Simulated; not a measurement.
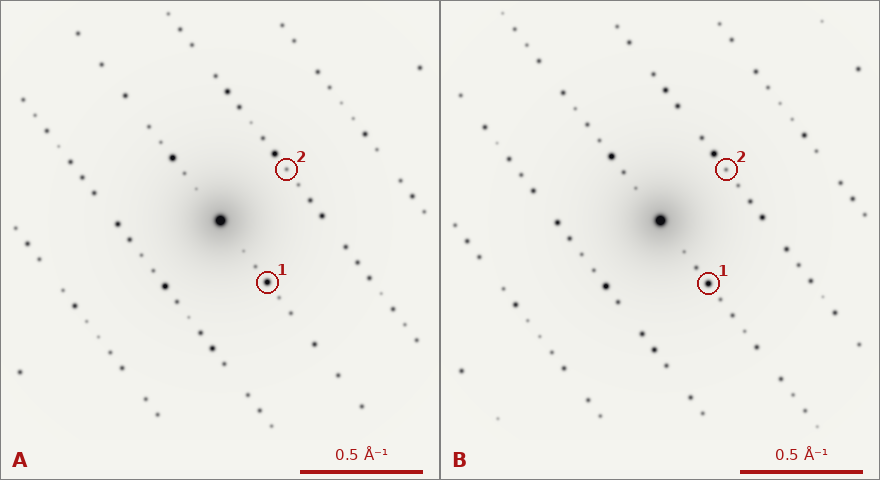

Kinematic electron diffraction patterns (300 kV, B = 0.5 Å², same scale) along [010] of the run's own cell, for the start and the end of one relaxation of In2O with DFT PBEsol, scalar-relativistic, plane waves, PAW. k mesh 12×12×4. The start is a generated model structure, and the relaxation ends in the nearest stationary point of its symmetry, not necessarily the ground state. Spot 1 is 0 0 -4 and spot 2 is -1 0 0 in both.

Start structure:

```
CELL_PARAMETERS angstrom
3.38140 0.00000 0.00000
-1.69070 2.92838 0.00000
0.00000 0.00000 12.17867
ATOMIC_POSITIONS crystal
In 0.00000 0.00000 0.37998
In 0.00000 0.00000 0.62002
In 0.66667 0.33333 0.10644
In 0.33333 0.66667 0.89356
O 0.66667 0.33333 0.30218
O 0.33333 0.66667 0.69782
```

**Which pattern belongs to the start structure, and which to the relaxed one?**

B is the start: its cell gives d(1) = 3.045 Å, d(2) = 2.928 Å and an angle of 90.0°. A is the relaxed structure, with d(1) = 3.115 Å (+2.3 %), d(2) = 2.905 Å (-0.8 %) and 90.0°.

**Name reflections whose intensity changes strongly on relaxation.**

0 0 7 fades out of sight; 1 0 -8 goes from 13 to 6.2 % of the strongest spot; 1 0 6 goes from 6.7 to 13 % of the strongest spot.

**What did the relaxation do to the structure and the energy?**

The volume changed by +0.7 % to 20.24 Å³ an atom; with the mean shift removed, the atoms moved by up to 0.09 Å relative to the cell; the space group stayed P-3m1 (No. 164); the free energy fell by 6.4 meV an atom. Relaxed cell: a = 3.355 Å, b = 3.355 Å, c = 12.461 Å, α = 90.00°, β = 90.00°, γ = 120.00°.

Time and hardware: a run of the PBEsol cell relaxation behind this (6 atoms in its input) took 82 s on 2 threads of Intel Xeon Platinum 8375C (Ice Lake), with a peak memory of 0.63 GiB. The command was `dft run input.yaml --threads 2 --pin off --max-ram 6144MiB --backend cpu --events-out ev --progress --plain --runs-dir out`. The host was shared, and the program was a development build.
